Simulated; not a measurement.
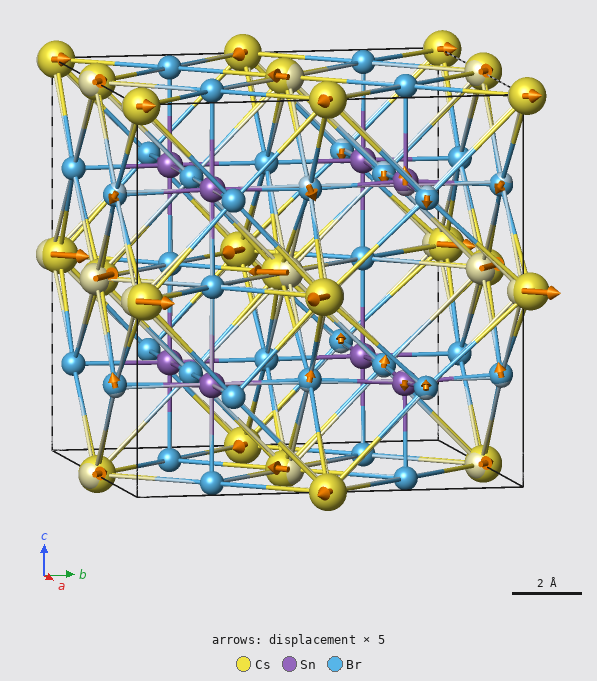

This is a relaxation of a defect cell of composition Cs$_{8}$Sn$_{8}$Br$_{23}$ (cell charge +1). The starting structure is drawn faded, the final one solid; orange arrows show the displacements, 5 times their true length.

A ball-and-stick model of the cell of the calculation (origin shifted), seen slightly off an axis.

Method: DFT, PBEsol, PAW, plane waves.

The input:
```yaml
crystal:
  lattice:
    - [11.500000, 0.000000, 0.000000]
    - [0.000000, 11.500000, 0.000000]
    - [0.000000, 0.000000, 11.500000]
  atoms:
    - { symbol: Cs, position: [0.002584, 0.001135, 0.998808] }
    - { symbol: Cs, position: [0.998938, 0.000067, 0.500405] }
    - { symbol: Cs, position: [0.998532, 0.500209, 0.998287] }
    - { symbol: Cs, position: [0.001274, 0.502332, 0.497782] }
    - { symbol: Cs, position: [0.502232, 0.000495, 0.003194] }
    - { symbol: Cs, position: [0.500263, 0.994608, 0.499961] }
    - { symbol: Cs, position: [0.499931, 0.501170, 0.996414] }
    - { symbol: Cs, position: [0.502102, 0.498878, 0.500301] }
    - { symbol: Sn, position: [0.249489, 0.248829, 0.247825] }
    - { symbol: Sn, position: [0.250456, 0.250576, 0.746682] }
    - { symbol: Sn, position: [0.252824, 0.746309, 0.252535] }
    - { symbol: Sn, position: [0.248493, 0.747410, 0.747710] }
    - { symbol: Sn, position: [0.746634, 0.250532, 0.251180] }
    - { symbol: Sn, position: [0.749605, 0.250177, 0.751018] }
    - { symbol: Sn, position: [0.750394, 0.748678, 0.249881] }
    - { symbol: Sn, position: [0.748744, 0.748564, 0.749746] }
    - { symbol: Br, position: [0.250799, 0.249884, 0.001573] }
    - { symbol: Br, position: [0.248766, 0.748806, 0.999987] }
    - { symbol: Br, position: [0.251790, 0.748024, 0.503611] }
    - { symbol: Br, position: [0.751153, 0.248882, 0.999106] }
    - { symbol: Br, position: [0.750100, 0.250360, 0.501807] }
    - { symbol: Br, position: [0.750308, 0.750636, 0.998808] }
    - { symbol: Br, position: [0.750356, 0.753653, 0.498721] }
    - { symbol: Br, position: [0.001367, 0.248365, 0.252430] }
    - { symbol: Br, position: [0.001196, 0.249198, 0.752587] }
    - { symbol: Br, position: [0.999159, 0.751141, 0.248882] }
    - { symbol: Br, position: [0.003347, 0.750091, 0.750250] }
    - { symbol: Br, position: [0.500199, 0.248602, 0.254397] }
    - { symbol: Br, position: [0.498302, 0.251891, 0.749569] }
    - { symbol: Br, position: [0.500479, 0.750937, 0.249983] }
    - { symbol: Br, position: [0.498968, 0.749976, 0.749462] }
    - { symbol: Br, position: [0.249364, 0.000628, 0.250394] }
    - { symbol: Br, position: [0.253320, 0.998297, 0.751788] }
    - { symbol: Br, position: [0.249189, 0.499099, 0.249469] }
    - { symbol: Br, position: [0.252803, 0.500731, 0.747862] }
    - { symbol: Br, position: [0.747480, 0.998660, 0.247461] }
    - { symbol: Br, position: [0.748655, 0.999438, 0.750007] }
    - { symbol: Br, position: [0.746406, 0.502522, 0.251964] }
    - { symbol: Br, position: [0.750960, 0.499361, 0.748102] }
  symmetry: { detect: false }
kpoints:
  mp_grid: { grid: [1, 1, 1], shift: [0.25, 0.25, 0.25] }
hamiltonian:
  xc: pbesol
total_charge: 1
scf:
  occupations: { method: fermi_dirac, width: 0.01 }
relax:
  f_tol: 0.03
  max_steps: 80
  escape_saddle: false
  adjacent_minimum: "off"
output:
  forces: true
  eigenvalues: true
  populations: true
  charged_corrections: { epsilon: 30 }
```

Run as
```bash
dft run in.yaml --threads 8 --pin off --max-ram 118750MiB --runs-dir r --events-out ev --progress --plain --backend cuda --devices 0,
```

Which element moves most?

Caesium: up to 0.28 Å, against 0.11 Å for tin.

What happened in the run?

Cs2 moves most: 0.28 Å along [−1 −1 0]. Largest moves by element: Cs 0.28 Å, Sn 0.11 Å, Br 0.11 Å. The cell stays as it was. Some distances before and after: Cs8–Br23 4.091 → 3.797 Å, Cs4–Br23 4.084 → 3.795 Å, Cs2–Br23 4.025 → 3.779 Å, Cs6–Br23 3.994 → 3.776 Å. Bond angles that change, for instance: Cs2–Br19–Cs6 90.3° → 98.2°, Cs6–Br19–Cs8 89.6° → 82.1°, Cs2–Br19–Cs4 89.3° → 82.2°. The energy falls by 0.278 eV per cell of the calculation in 3 geometry steps. Largest force component: 0.49 eV/Å at the start, 0.021 eV/Å at the end. The run took 4.9 s on 1 × NVIDIA GB300 Max-Q with 8 threads of Arm Neoverse-V2, peak memory 2 GiB.

Limits of the set-up: the cell is charged, on a uniform background, and energies carry no finite-size correction.
